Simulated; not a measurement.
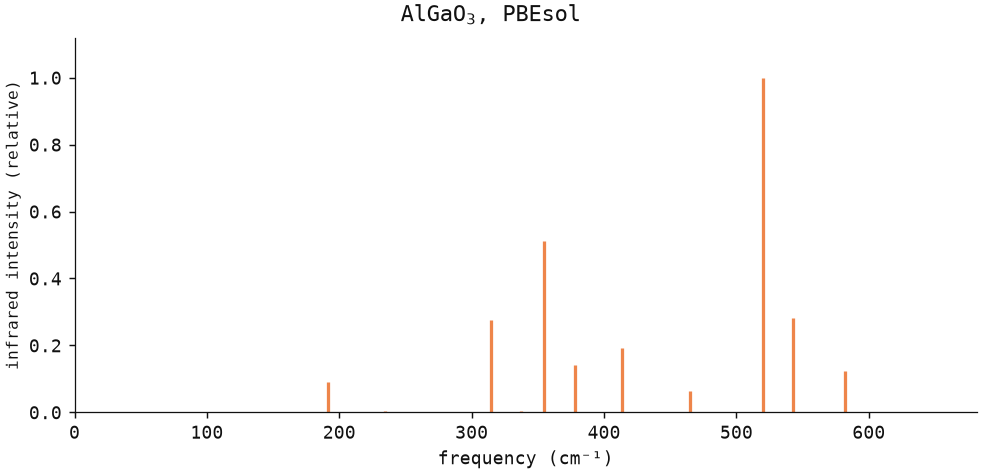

The picture above shows the infrared spectrum of the zone-centre phonons for AlGaO₃, space group R32 (No. 155) (cell built by us, not taken from a database). The spectrum is scaled to its strongest line. These are zero-field (TO) frequencies; inactive modes don't show.

Starting cell:
```yaml
crystal:
  lattice:
    - [2.44541, 1.41186, 4.40854]
    - [-2.44541, 1.41186, 4.40854]
    - [0.00000, -2.82372, 4.40854]
  atoms:
    - { symbol: Al, position: [0.39685, 0.39685, 0.39685] }
    - { symbol: Al, position: [0.60315, 0.60315, 0.60315] }
    - { symbol: Ga, position: [0.89544, 0.89544, 0.89544] }
    - { symbol: Ga, position: [0.10456, 0.10456, 0.10456] }
    - { symbol: O, position: [0.20622, 0.79378, 0.50000] }
    - { symbol: O, position: [0.68399, 0.00000, 0.31601] }
    - { symbol: O, position: [0.79378, 0.50000, 0.20622] }
    - { symbol: O, position: [0.50000, 0.20622, 0.79378] }
    - { symbol: O, position: [0.00000, 0.31601, 0.68399] }
    - { symbol: O, position: [0.31601, 0.68399, 0.00000] }
```

How it was computed, with an electronic-structure code: perturbation theory at the zone centre of a relaxed insulator, optical modes (intensities summed over a level), dielectric tensors and Born charges, a negative frequency is imaginary, spin-unpolarised plane waves. Level: PBEsol.

| setting | value |
| --- | --- |
| periodic directions | 3 |
| potentials | PAW |
| wave cutoff | 420 eV |
| k mesh | 6×6×6 |

Question: Which are the strongest infrared lines?

Answer: The strongest infrared line is at 520.0 cm⁻¹, followed by 354.3 (51 % of it), 543.0 (28 % of it) and 314.8 (28 % of it).

Note: empty bands loosely converged; reference bands not vouched for.

Time and hardware: the PBEsol phonon run behind this took 73 s (wall time) on one NVIDIA H100 GPU, with 2 threads of AMD EPYC 7R13 (Zen 3). The host was shared, so the time is rough. The program was a development build.
